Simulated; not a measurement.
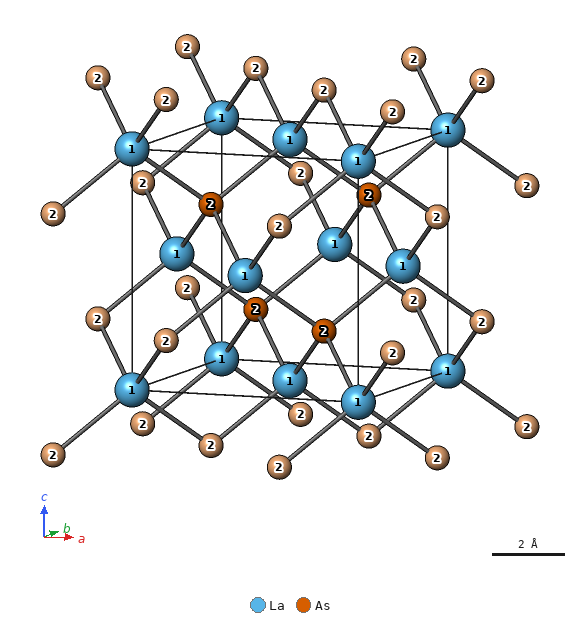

**Figure 1.** The input geometry (ball-and-stick view of the cell 4 times as large as that of the calculation, set on its symmetry axes, seen slightly off an axis; neighbours outside the cell are drawn fainter; atoms are numbered from 1 in the order of the input). Near neighbours in the crystal (not all of them lie inside the picture): La has 4 As at 2.94 Å; As has 4 La at 2.94 Å.

## Wannier-function calculation, with input and output: LaAs

System: LaAs (2 atoms in the cell).
Method: maximally localised Wannier functions of PBE bands, plane waves, PAW, no spin polarisation.

The structure was built on a prototype by a generator. The geometry comes from this level: r2SCAN. It belongs to a series of runs on one base structure; here: anion s p. Figures and captions count atoms from 1; the log counts them from 0 in places.

**Input file**
```yaml
crystal:
  lattice:
    - [0.0, 3.4001315603, 3.4001315603]
    - [3.4001315603, 0.0, 3.4001315603]
    - [3.4001315603, 3.4001315603, 0.0]
  atoms:
    - { symbol: La, position: [0.0, 0.0, 0.0] }
    - { symbol: As, position: [0.25, 0.25, 0.25] }
kpoints:
  mp_grid: { grid: [6, 6, 6] }
  band_path:
    path:
      - [[0.0, 0.0, 0.0], [-0.5, -0.5, -5.319962006173e-34], [-0.375, -0.375, 0.25]]
      - [[-0.375, 1.360975469202e-17, 0.375], [0.0, 0.0, 0.0], [-9.400749754145e-19, -9.400749754145e-19, 0.5], [-0.5, -0.25, 0.25], [-0.5, -0.5, -5.319962006173e-34]]
    npoints: 10
hamiltonian:
  xc: pbe
scf:
  occupations: { method: fixed }
  n_extra_bands: 6
output:
  forces: false
  stress: false
  eigenvalues: true
  wannier:
    kmesh: [6, 6, 6]
    projections: [{ species: As, l: s, shell: 4 }, { species: As, l: p, shell: 4 }]
    minimise: true
    write_hr: true
    conv_tol: 1.0e-08
    max_iter: 3000
  write_density: true
  write_potential: true
  elf: true
  volumetric_format: npy
```

**File wannier.win**
```
! dft wannier90 interface
! projections by site (counted from 0) and shell: 1 4S, 1 4P
! states of the run's bands (counted from 1): 10-13
! their least projectability: 0.8132
num_bands = 4
num_wann  = 4
num_iter  = 2000
conv_tol = 1e-8
conv_window = 5
guiding_centres = true
write_hr = true

begin unit_cell_cart
Ang
                      0.0             3.4001315603             3.4001315603
             3.4001315603                      0.0             3.4001315603
             3.4001315603             3.4001315603                      0.0
end unit_cell_cart

begin atoms_frac
La                       0.0                      0.0                      0.0
As                      0.25                     0.25                     0.25
end atoms_frac

mp_grid = 6 6 6
```

Hardware: 4 threads of Arm Neoverse V1, 24 GiB of memory available, shared host.

Launched with:
```bash
dft run input.yaml --threads 4 --pin off --max-ram 3686MiB --backend cpu --events-out ev --progress --plain --runs-dir out
```

**What the program printed**
```
La: projections on atomic orbitals take those of the free atom [Kr 4d10] 4f0 5s2 5p6 5d1 6s2, of charge +0.00 (hamiltonian.pseudopotentials.projection_atoms); the dataset's partial waves leave at most 1.9e-5 of an orbital's norm unspanned inside its sphere
scf.n_extra_bands = 6 over 13 filled bands (N_el = 26.0): the run solves 19 bands
Engine: dft, aarch64-unknown-linux-gnu
Pseudopotentials: kind: paw
Pseudopotential: La, paw, valence charge 11, recommended cutoff 420 eV (normal), La.paw
Pseudopotential: As, paw, valence charge 15, recommended cutoff 420 eV (normal), As.paw
Functional definition: PBE
  parameter kappa = 0.804
  parameter beta = 0.06672455060314922
  exchange = pbe_x(kappa = kappa, mu = beta*pi^2/3)
  correlation = pbe_c(beta = beta)
Crystal: 2 atoms, lattice volume = 78.617 Å³
Basis set: ecut = 420 eV, 1471 PW (Γ)
Bands: 19, of which v1, the nominal top of the filled ones, is band 13 counted from 1 (12 counted from 0)
Symmetry: 24 space group operations
Space group: F-43m (ITA 216), of the structure as read, at distance tolerance 4.3e-5 Å
k-points: 16 of 216 (time reversal used)
Non-local potential: La, projectors of the file, l = 0: 3, l = 1: 2, l = 2: 2, l = 3: 3
Non-local potential: As, projectors of the file, l = 0: 2, l = 1: 2, l = 2: 3, l = 3: 1
PAW form: soft (Blöchl's): semilocal exchange-correlation on the pseudo side does not see the compensation charge
PAW one-centre angular grid: La, 590 points (default); XC on 64 Gauss nodes
PAW one-centre angular grid: As, 590 points (default); XC on 64 Gauss nodes
Initial density: superposition of atomic densities (neutral atoms: chi_scale 0, normalization atom), corrected by the library's trained network
Initial wavefunctions: pseudopotential atomic-orbital guess
Functional: x = pbe(κ = 0.804, μ = 0.2195149727645171), c = pbe(β = 0.06672455060314922)
SCF iter   1: F=—  HF=-11108.393074 eV  |F-HF|=—  |Δ(HF+E_count)|=         —  Δρ=1.83e-3  dr2=2.19e-3  ethr=1.77e-3  ⟨swp⟩=3.4  Hψ=1117  notcnv=0  defer=28
preconditioner: auto → none  [insulator: Δε(μ)=1.454 eV  Ē_g=10.851 eV  n_scr=14 (ndim 8)  ℏωp=15.7 eV  f_vac=0.061  ε∞_Penn≈3.1]
SCF iter   2: F=—  HF=-11108.393038 eV  |F-HF|=—  |Δ(HF+E_count)|=   3.63e-5  Δρ=8.02e-4  dr2=5.25e-4  ethr=8.41e-6  ⟨swp⟩=3.8  Hψ=705  notcnv=0  defer=60
SCF iter   3: F=—  HF=-11108.393278 eV  |F-HF|=—  |Δ(HF+E_count)|=   2.40e-4  Δρ=4.42e-4  dr2=1.33e-4  ethr=2.02e-6  ⟨swp⟩=3.6  Hψ=536  notcnv=0  defer=60
SCF iter   4: F=—  HF=-11108.393446 eV  |F-HF|=—  |Δ(HF+E_count)|=   1.68e-4  Δρ=1.76e-4  dr2=2.09e-5  ethr=5.11e-7  ⟨swp⟩=2.0  Hψ=352  notcnv=0  defer=36
SCF iter   5: F=—  HF=-11108.393480 eV  |F-HF|=—  |Δ(HF+E_count)|=   3.46e-5  Δρ=3.37e-5  dr2=1.04e-6  ethr=8.03e-8  ⟨swp⟩=2.1  Hψ=369  notcnv=0  defer=26
SCF iter   6: F=-11108.393482 eV  HF=-11108.393482 eV  |F-HF|=1.67e-8  |Δ(HF+E_count)|=   2.05e-6  Δρ=4.04e-6  dr2=1.59e-8  ethr=3.85e-10  ⟨swp⟩=5.8  Hψ=1417  notcnv=0
SCF 1 converged in 6 iterations: F = -11108.393482 eV  dr2 = 1.59e-8
  greatest PAW one-centre occupation: 0.999 electrons in one spin orbital (limit 2), on the As atom at site 1 (counted from 0), in its partial waves of l = 2
```

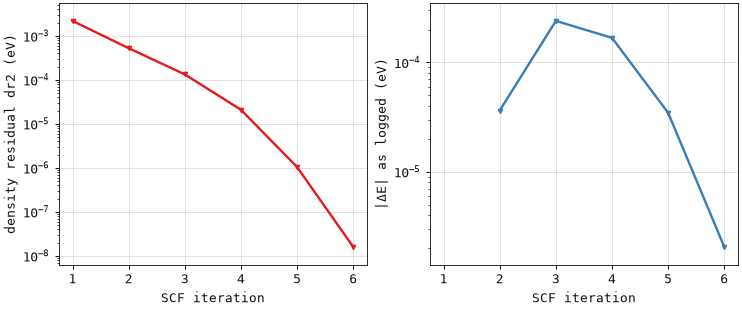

**Figure 2.** Convergence of the self-consistent field: density residual dr2 and size of the energy change against the SCF iteration. The residual falls at every step.

```
NSCF: frozen V_eff on 62 k-points
NSCF: frozen V_eff on 19 k-points
the Wannier pass solved 19 of the 216 points of its mesh, and has the states at the others by symmetry: states obtained by the crystal's operations at points that were solved too leave a residual of 1.70e-13 eV (read by the count's bands and the next), within 6.67e-6 eV
SCF converged after 6 iterations
Free energy (F): -11108.393482 eV
Harris-Foulkes:  -11108.393482 eV  (|F-HF|=1.67e-8)
Internal energy: -11108.393482 eV  (E = F + TS)
E sigma→0 (E₀):  -11108.393482 eV
Fermi energy:    6.167159 eV
--- Per-component energies (eV) ---
  E_band       = -355.416153
  E_kinetic    = 294.504539
  E_local      = -2779.342468  (includes V_loc(G=0)·N_el)
  E_nonlocal   = -574.995419
  E_hartree    = 1381.160171
  E_xc         = -218.172412
  E_vxc        = -226.187873  (∫ρ·V_xc dr)
  E_paw        = -7251.788415  (= ΣΔE_a)
  E_vpaw       = 168.280733  (= ΣTr[D̂ρ^β])
  E_aug_tail   = 0.000007  (compensation charges beyond the density's cutoff)
  E_ewald      = -1959.759485
  E_smearing   = -0.000000  (= −TS)
  E_closure    = 0.000000  (closes the sum)
  Σ components = -11108.393482   (vs F -11108.393482, Δ=0.00e0)
--- Band table (eV; the first three rows and the last of 16) ---
  k-point 0: bands = ["-27.2509", "-27.2509", "-27.2509", "-27.2439", "-27.2439", "-25.9252", "-9.5815", "-9.5815", "-9.5815", "-2.8416", "5.0150", "5.0150", "5.0150", "7.7121", "8.7229", "8.7229", "8.7229", "8.8616", "8.8616"]
  k-point 1: bands = ["-27.2520", "-27.2509", "-27.2509", "-27.2439", "-27.2439", "-25.9210", "-9.6494", "-9.5891", "-9.5891", "-2.7114", "4.8358", "5.1208", "5.1208", "8.1314", "8.6554", "8.6554", "8.7060", "8.8227", "8.8227"]
  k-point 2: bands = ["-27.2541", "-27.2508", "-27.2508", "-27.2439", "-27.2439", "-25.9128", "-9.7790", "-9.6044", "-9.6044", "-2.4693", "4.8323", "5.3094", "5.3094", "8.4179", "8.5938", "8.5938", "8.6777", "8.8203", "8.8203"]
  k-point 15: bands = ["-27.2567", "-27.2507", "-27.2506", "-27.2440", "-27.2439", "-25.9032", "-9.8327", "-9.6809", "-9.6571", "-2.1876", "4.6905", "5.6061", "6.1672", "7.6347", "8.5683", "8.6499", "8.7280", "8.7740", "8.8546"]
Wannier search: line search 1 of at most 3000: gauge-dependent spread (as the search counts it) 2.9740723 Å², largest recent change 4.5e-2 Å² and fall left 5.7e-5 Å² against conv_tol 1.0e-8 Å², 0 stops escaped
```

**File rho_z.tsv**
```
# z_ang	rho[e/angstrom^3]
# format = dft-planar-average/11
# lattice	0.000000000	3.400131560	3.400131560
# lattice	3.400131560	0.000000000	3.400131560
# lattice	3.400131560	3.400131560	0.000000000
# sites	2
# site	57	0.000000000	0.000000000	0.000000000
# site	33	1.700065780	1.700065780	1.700065780
0.000000	3.729087e-1
0.133570	3.884001e-1
0.267140	4.055064e-1
0.400709	4.312532e-1
0.534279	4.777772e-1
0.667849	5.598263e-1
0.801419	6.834327e-1
0.934988	8.288342e-1
1.068558	9.450994e-1
1.202128	9.732923e-1
1.335698	8.874208e-1
1.469268	7.158052e-1
1.602837	5.204393e-1
1.736407	3.554554e-1
1.869977	2.424015e-1
2.003547	1.747284e-1
2.137117	1.356498e-1
2.270686	1.111262e-1
2.404256	9.337963e-2
2.537826	7.937767e-2
2.671396	6.835648e-2
2.804965	6.011928e-2
2.938535	5.461183e-2
3.072105	5.210907e-2
3.205675	5.333161e-2
3.339245	5.951697e-2
3.472814	7.234564e-2
3.606384	9.342647e-2
3.739954	1.233550e-1
3.873524	1.607623e-1
4.007093	2.021337e-1
4.140663	2.429463e-1
4.274233	2.795245e-1
4.407803	3.102128e-1
4.541373	3.352272e-1
4.674942	3.557092e-1
```

**File v_z.tsv**
```
# z_ang	v_es[eV]	v_tot[eV]
# format = dft-planar-average/11
# xc	pbe
# density_cutoff_ev	1680
# datasets	La=:simpson_from_first_knot:soft	As=:simpson_from_first_knot:soft
# lattice	0.000000000	3.400131560	3.400131560
# lattice	3.400131560	0.000000000	3.400131560
# lattice	3.400131560	3.400131560	0.000000000
# sites	2
# site	57	0.000000000	0.000000000	0.000000000
# site	33	1.700065780	1.700065780	1.700065780
0.000000	-2.008853e-1	-1.028967e1
0.133570	-6.491537e-1	-1.096891e1
0.267140	-1.079177e0	-1.157250e1
0.400709	-1.234575e0	-1.184469e1
0.534279	-9.251831e-1	-1.159334e1
0.667849	-1.160447e-1	-1.076853e1
0.801419	1.083127e0	-9.464297e0
0.934988	2.453808e0	-7.897577e0
1.068558	3.757172e0	-6.328141e0
1.202128	4.799908e0	-4.970563e0
1.335698	5.517909e0	-3.898390e0
1.469268	5.981240e0	-3.060577e0
1.602837	6.293914e0	-2.365753e0
1.736407	6.573742e0	-1.694050e0
1.869977	6.929100e0	-9.509354e-1
2.003547	7.428760e0	-8.524500e-2
2.137117	8.060934e0	8.888163e-1
2.270686	8.718748e0	1.867585e0
2.404256	9.246260e0	2.695866e0
2.537826	9.544860e0	3.264496e0
2.671396	9.633620e0	3.589729e0
2.804965	9.572279e0	3.732766e0
2.938535	9.381898e0	3.693316e0
3.072105	9.073738e0	3.493229e0
3.205675	8.652343e0	3.162841e0
3.339245	8.115693e0	2.629003e0
3.472814	7.449041e0	1.786728e0
3.606384	6.624551e0	6.206464e-1
3.739954	5.604210e0	-8.600533e-1
3.873524	4.434147e0	-2.572159e0
4.007093	3.242287e0	-4.334892e0
4.140663	2.169513e0	-5.962271e0
4.274233	1.326694e0	-7.314543e0
4.407803	7.438856e-1	-8.344329e0
4.541373	3.782667e-1	-9.096269e0
4.674942	1.182198e-1	-9.688529e0
```

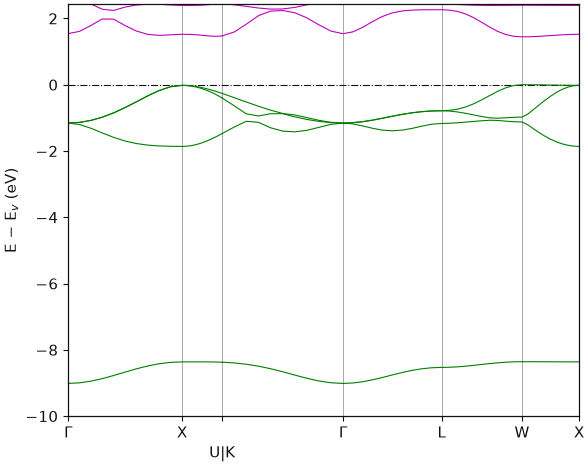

**Figure 3.** Band structure along Γ–X–U|K–Γ–L–W–X, with energies from the valence-band top. There is a gap of 1.44 eV on this path, direct, at W.

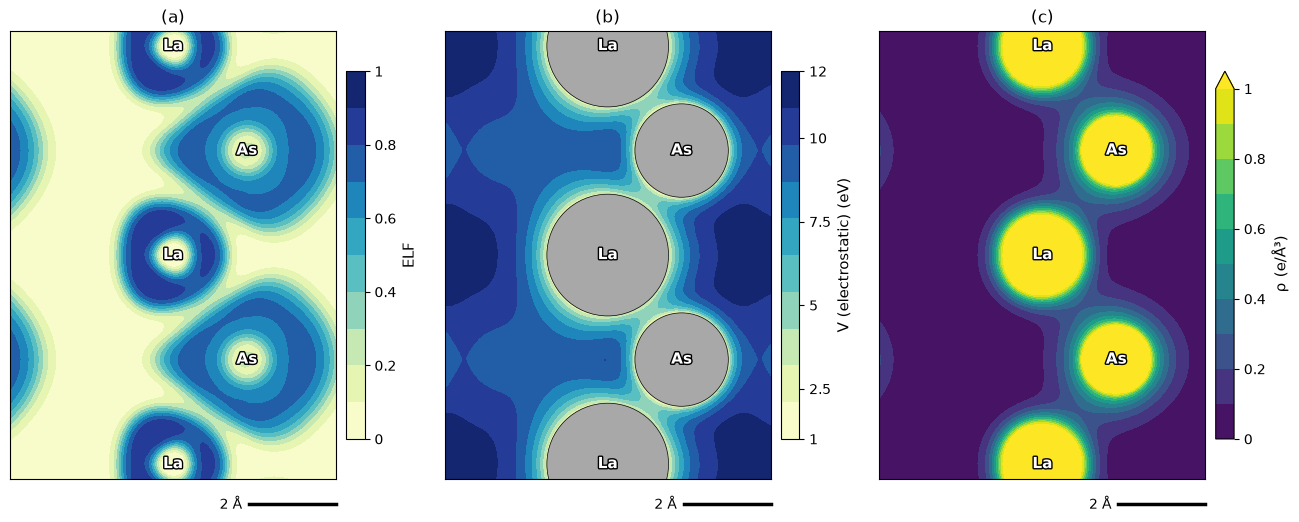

**Figure 4.** (a) electron localisation function; (b) electrostatic potential energy of an electron; (c) valence electron density on the (110) plane of the conventional cell. Grey discs, where drawn, cover atomic cores. Atoms in the plane: La and As. La–As (2.94 Å): ρ is about 0.29 e/Å³ halfway; the ELF peaks at about 0.70 in the valence shell of As, 1.0 Å from its nucleus, and drops to about 0.25 between the two atoms. Away from the nuclei the density in this plane falls to 0.009 e/Å³ at its lowest. The strong features right at La lie inside the PAW spheres (semicore, d or f shells) and say nothing about bonding. Outside the cores the potential energy rises away from the atoms and is highest about 2.9 Å from the nearest atoms; outside the discs it spans about 10 eV, and its zero is arbitrary. In a PAW calculation such maps are meaningful between the atoms, not at the nuclei.

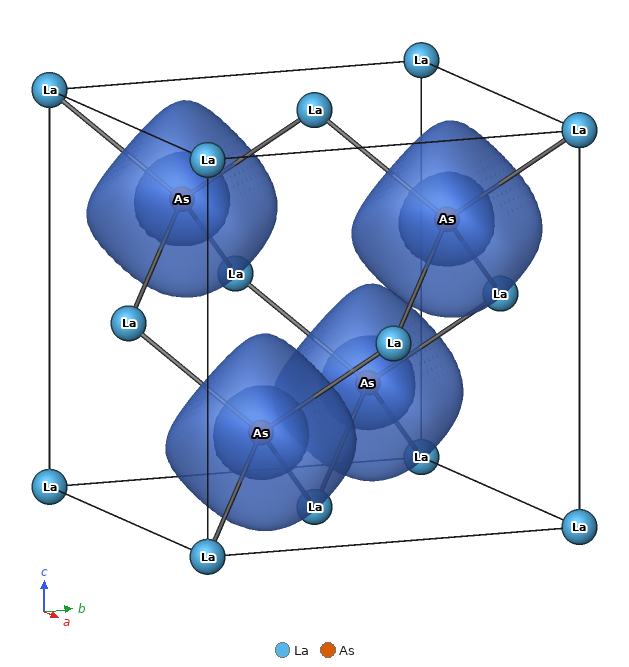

**Figure 5.** Isosurface of the electron localisation function at 0.65 (blue), seen slightly off an axis. Core shells and regions of very low density are left out. Sticks mark near contacts. The outline is the cell set on symmetry axes. Values along the shortest contacts: La–As (2.94 Å): the ELF peaks at about 0.70 in the valence shell of As, 1.0 Å from its nucleus, and drops to about 0.25 between the two atoms.

**Summary**

```csv
quantity,value
outcome,converged
space group (tolerance 0.01 Å),F-43m (216)
electrons treated,26
free energy,−11108.3935 eV
total spread of the Wannier functions,11.961 Å²
Fermi energy,6.167 eV
gap on the k-point mesh,1.47 eV
wall time,3.4 s (CPU time 11 s)
peak memory,0.39 GiB
```
